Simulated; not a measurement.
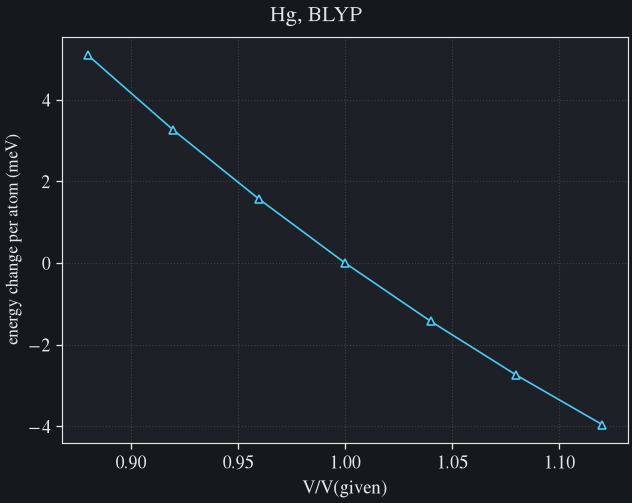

How it was computed, with an electronic-structure code: plane-wave DFT, scalar-relativistic PAW made under PBE with cores redone for the functional, no dispersion; the given relaxed cell is scaled uniformly, energy at zero smearing counts from the unscaled cell, pressure at the given Fermi-Dirac smearing is positive in compression. Level: BLYP, no spin polarisation.

```json
{"setting": "wave cutoff", "value": "420 eV"}
{"setting": "smearing width", "value": "0.1 eV"}
{"setting": "k mesh", "value": "7×7×4"}
```

Cell as given: a = 6.094 Å, b = 6.094 Å, c = 9.366 Å, α = 90.00°, β = 90.00°, γ = 120.00°; 2 atoms.

**Figure.** Energy change per atom against V/V(given) for Hg, space group P6_3/mmc (No. 194).

V(given) is 150.60 Å³/atom.

The energy change per atom falls from 5.09 meV at V/V(given) 0.88 to −3.96 meV at 1.12.

Note: no dispersion: the cell expands far past the measured one; the volumes run don't bracket the minimum of the energy, so any equilibrium value is extrapolated.

Timing: 7 timed runs behind this (BLYP equation of state; inputs of 2 atoms) took 2.3 to 4 s of wall time each (median 3 s), on 2 threads (processor not recorded). The program was a development build.
